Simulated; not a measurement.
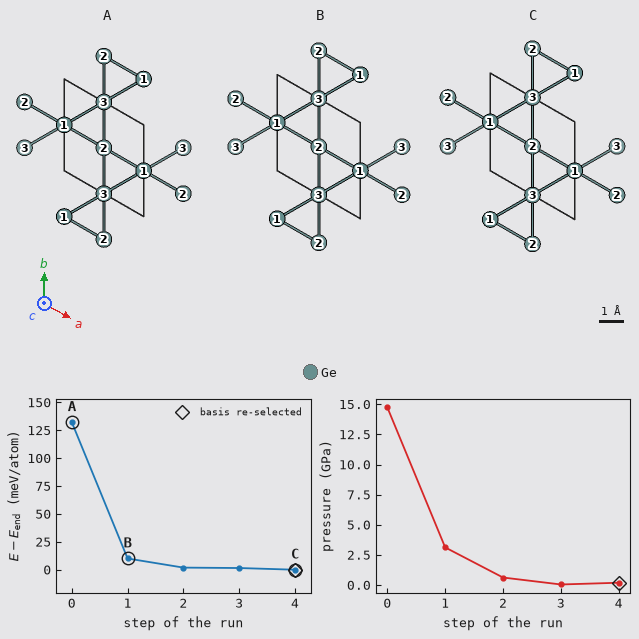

Frames of a relaxation of crystalline Ge (a generated structure, set up in P6_422) (coarse preliminary run), marked on the history of the run. Style: ball-and-stick. Shown: the cell of the calculation, along the c axis.

Theory: DFT PBE, scalar-relativistic, plane waves, PAW. (plane-wave cutoff 420 eV; k-point mesh 6 × 6 × 4; occupations gaussian; smearing width 0.1 eV; no spin polarisation; cell and atoms relaxed; force threshold 0.04 eV/Å; at most 70 steps)

> What happens along the run?

The energy falls by 132 meV per atom in 3 accepted moves (4 points after the start). All forces vanish by symmetry, so only the cell relaxes. The pressure goes from 14.74 to 0.19 GPa. The SCF was repeated once at an unchanged geometry on a basis and grid sized afresh for the cell, which shifted the energy by 1.5 meV per atom at most. No atom moves by more than 0.005 Å relative to the cell. The drawn cell changes as follows: a = b 3.877 → 4.129 Å (+6.5 %), c 4.245 → 4.400 Å (+3.7 %); the volume changes by +17.6 %. Near-neighbour distances that change, for instance: Ge1–Ge2 2.400 → 2.533 Å. The space group stays P6_422 (No. 181). Energy changes below include the shifts from bases selected anew. From step 0 to 1: volume +12.6 %, energy −122 meV per atom. From step 1 to 4: volume +4.4 %, energy −10.1 meV per atom.

Limits of the set-up: the k-point mesh may be coarse for a cell with partly filled bands.

Timing: the PBE cell relaxation behind this (3 atoms in its input) took 19 s of wall time on one thread of Intel Xeon at 2.7 GHz, with a peak memory of 0.37 GiB. Command: `dft run input.yaml --threads 1 --pin off --max-ram 2560MiB --backend cpu --events-out ev --progress --plain --runs-dir out`. The host was shared, so the time is rough. The program was a development build.
